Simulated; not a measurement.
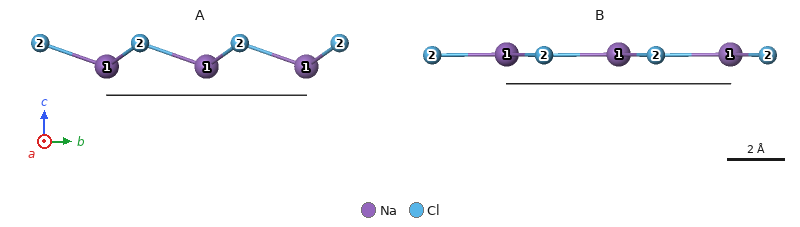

Two geometries of a free-standing layer of NaCl (a generated structure, set up in P3m1) (coarse preliminary run), drawn at one scale. One is the start of a relaxation, the other its converged end. A ball-and-stick model of the 1 × 2 repeat of the cell, outlined in the plane, without the vacuum, seen along the a axis.

The calculation used DFT PBE, scalar-relativistic, plane waves, PAW. Settings: plane-wave cutoff 420 eV; k-point mesh 6 × 6 × 1; occupations gaussian; smearing width 0.1 eV; no spin polarisation; cell and atoms relaxed; force threshold 0.04 eV/Å; at most 70 steps.

Question: Which one is relaxed?

Answer: Structure B is the relaxed one. The largest moves relative to the cell and the layer's centre, 0.43 Å, are those of Na1 and Cl2. Na1 goes along the normal (+c). By element the largest moves are Na 0.43 Å, Cl 0.43 Å. In the plane the drawn cell goes a 4.045 → 4.533 Å (+12.1 %), b 8.089 → 9.067 Å (+12.1 %). Near-neighbour distances that change, for instance: Na1–Cl2 2.477 → 2.617 Å. Bond angles that change, for instance: Cl2–Na1–Cl2 109.5° → 120.0°, Na1–Cl2–Na1 109.5° → 120.0°. The energy falls by 218 meV per atom in 4 accepted moves (5 points after the start). Largest force component: 0.28 eV/Å at the start, 0.021 eV/Å at the end. The SCF was repeated once at an unchanged geometry on a basis and grid sized afresh for the cell, which shifted the energy by 1.8 meV per atom at most. The program noted that it reset the height of the cell.

Timing: the PBE cell relaxation behind this (2 atoms in its input) took 25 s on one thread of Arm Neoverse V2, with a peak memory of 0.46 GiB. Command: `dft run input.yaml --threads 1 --pin off --max-ram 2048MiB --backend cpu --events-out ev --progress --plain --runs-dir out`. The host was shared, so the time is rough. The program was a development build.
